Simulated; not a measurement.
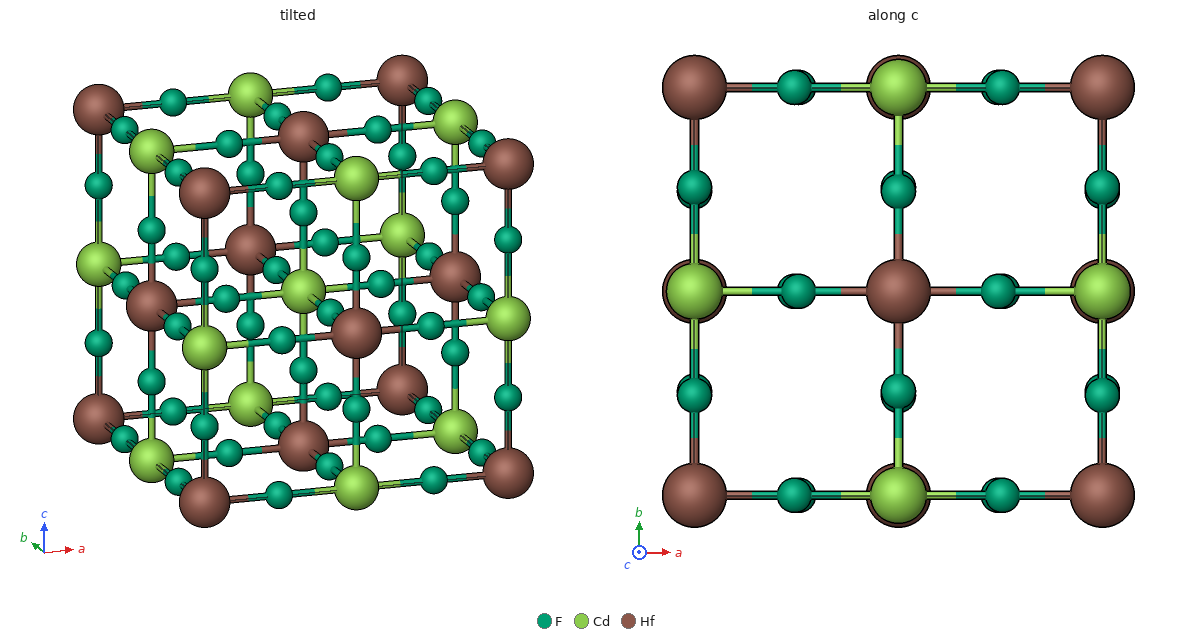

Figure: ball-and-stick view slightly off an axis and along the c axis. The parallelepiped is the conventional unit cell. Cell: a = 8.42 Å, b = 8.42 Å, c = 8.42 Å, α = 90.00°, β = 90.00°, γ = 90.00°.

What is drawn is a generated cell, made by putting these elements into a known structure type (the compound may or may not exist in this form); it hasn't been relaxed. It was the input of a calculation with the program.

> Notes on the structure:

Chemical formula HfCdF$_{6}$. Space group: Fm-3m (No. 225). Lattice: face-centred cubic. The cell has 32 atoms, namely 4 Hf, 4 Cd, 24 F. The coordination shell of F holds one Cd and one Hf in a linear arrangement (about 2.1 Å to Cd, 2.1 Å to Hf). The Cd atoms are each bonded to six F in an octahedral arrangement at about 2.1 Å. Each Hf is bonded to six F in an octahedral arrangement at about 2.1 Å. The bonds build a three-dimensional framework.

Method used: DFT, PAW plane waves, PBEsol. It ran with plane waves up to 420 eV, k-points about 0.26 Å⁻¹ apart, Fermi-Dirac smearing of 0.1 eV, no spin polarisation.

> Is it a metal or an insulator at this level of theory?

An insulator at this level, with a gap of 5.84 eV on the k-mesh.

> Give the Bader charge of each element.

Hf +2.83 e; Cd +1.53 e; F -0.73 e.

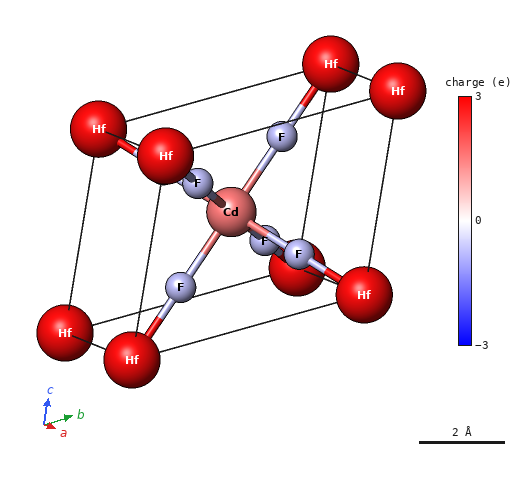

The atoms coloured by those charges. The run's cell of 8 atoms is drawn, so axes and origin can differ from the first picture.

> Is the structure relaxed at this level of theory?

No. The largest force is 1.79 eV/Å, on F. The pressure is -2.4 GPa, so the cell would contract.

Time and hardware: the run behind this (8 atoms in its input) took 2.1 min on one thread (processor not recorded). The command was `dft run input.yaml --threads 1 --pin off --max-ram 2560MiB --backend cpu --events-out ev --progress --plain --runs-dir out`. The program was a development build.
